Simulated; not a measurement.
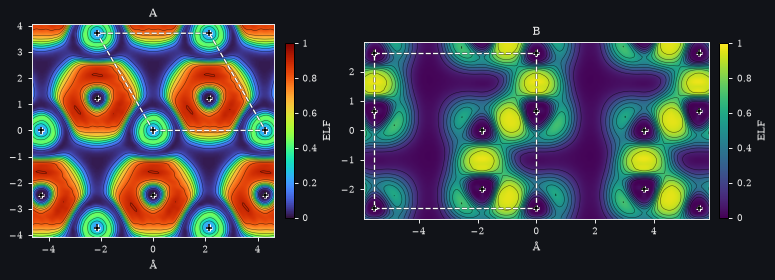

The electron localisation function of 2 systems, each on a plane through atoms (crosses mark nuclei in the plane).

Computed with an electronic-structure code, DFT, HSE06, plane waves, PAW.

System 1: MgS, the (001) plane of the conventional cell. Space group P6₃/mmc; started from the h-MgO (five-fold) prototype, which need not be the ambient phase.

```yaml
crystal:
  lattice:
    - [4.29400, 0.00000, 0.00000]
    - [-2.14700, 3.71872, 0.00000]
    - [0.00000, 0.00000, 5.28427]
  atoms:
    - { symbol: Mg, position: [0.33333, 0.66667, 0.25000] }
    - { symbol: Mg, position: [0.66667, 0.33333, 0.75000] }
    - { symbol: S, position: [0.66667, 0.33333, 0.25000] }
    - { symbol: S, position: [0.33333, 0.66667, 0.75000] }
```

System 2: BP, the (100) plane of the conventional cell. Space group Cmc2₁; started from the wurtzite prototype, which need not be the ambient phase; changed on purpose from its base cell (uniaxial x strain +2.0%); computed pressure about −5 GPa in this cell.

```
B P
1.0
     3.25463    0.00000    0.00000
     0.00000   -5.52665    0.00000
     0.00000    0.00000   -5.29537
B P
4 4
Cartesian
  0.0000 -3.6877 -5.2951
  1.6273 -0.9243 -5.2951
  1.6273 -4.6023 -2.6474
  0.0000 -1.8390 -2.6474
  0.0000 -3.6876 -3.3099
  1.6273 -0.9243 -3.3099
  1.6273 -4.6024 -0.6622
  0.0000 -1.8390 -0.6622
```

Question: Match each panel to its system.

Answer: Panel A is system 1, MgS: the plane holds Mg and S. Mg–S (2.48 Å): the ELF peaks at about 0.90 in the valence shell of S, 0.9 Å from its nucleus, and falls to about 0.05 next to Mg: a closed-shell, largely ionic contact. Panel B is system 2, BP: the plane holds B and P. B–P (1.99 Å): the ELF peaks at about 1 between the atoms (localised, covalent bonding).

Wall time of the runs with 4 atoms in the input: HSE06 single point, 42 s on 4 threads of Intel Xeon at 2.7 GHz; HSE06 relaxation, 3.6 min on 2 threads of Intel Xeon at 2.5 GHz (Skylake/Cascade Lake). Launch command of the longer: `dft run input.yaml --threads 2 --pin off --max-ram 2211MiB --backend cpu --events-out ev --progress --plain --runs-dir out`. This isn't a like-for-like benchmark. The hosts were shared with other jobs. The program was a development build.
